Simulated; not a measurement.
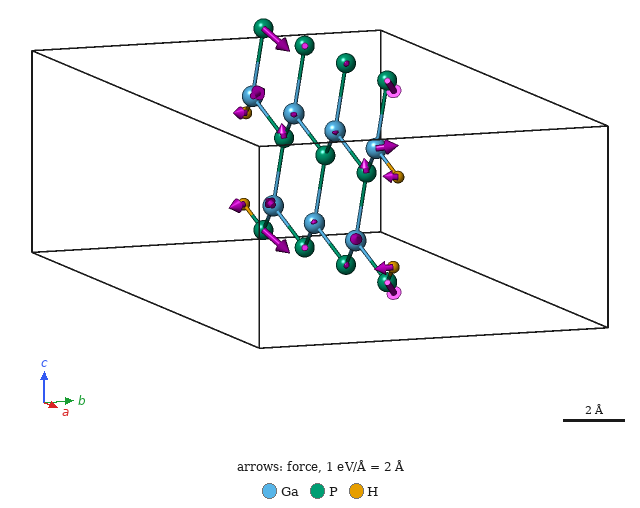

Starting geometry of a wire of composition Ga$_{7}$P$_{7}$H$_{4}$ with the computed forces as purple arrows. A ball-and-stick model of the cell of the calculation, with the vacuum cut short, seen slightly off an axis.

Case: armchair ribbon, 7 formula units a period, edges capped with H.

Level of theory: DFT PBE, scalar-relativistic, plane waves, PAW. Set-up: plane-wave cutoff 420 eV; k-point mesh 1 × 1 × 5; occupations gaussian; smearing width 0.05 eV; no spin polarisation; cell relaxed at fixed a, b, alpha, beta, gamma; force threshold 0.02 eV/Å; at most 45 steps.

### What follows when this structure is relaxed?

It isn't relaxed: the largest force vector, on P atoms, is 0.62 eV/Å. The final displacements have little in common with the starting forces (cosine between the two patterns 0.14). Over 30 accepted moves (32 points after the start) the energy falls by 1.120 eV per cell of the calculation. Largest force component: 0.38 eV/Å at the start, 0.01 eV/Å at the end. The line search rejected the trial step at point 22 of the run, counted from 0. At 1 point the geometry stayed and the basis and grid were re-selected for the new cell (energy shift of 2.7 meV per cell of the calculation at most each time). The largest moves relative to the layer's centre, 4.27 Å, are those of H atoms. By element the largest moves are H 4.27 Å, P 2.45 Å, Ga 2.22 Å. Along the periodic axis the drawn cell goes c 6.750 → 6.574 Å (−2.6 %). Among the contacts that change: Ga–P 2.282 → 2.325 Å, Ga–P 2.282 → 2.300 Å, H–P 1.420 → 1.431 Å, Ga–H 1.570 → 1.564 Å. Among the angles between lasting bonds that change: Ga–P–H 117.2° → 97.7°, Ga–P–H 117.2° → 100.8°, Ga–P–Ga 117.2° → 100.8°. The run took 7.9 min on 4 threads of Intel(R) Xeon(R) 6975P-C (Granite Rapids), with other jobs on the host, peak memory 2.1 GiB.
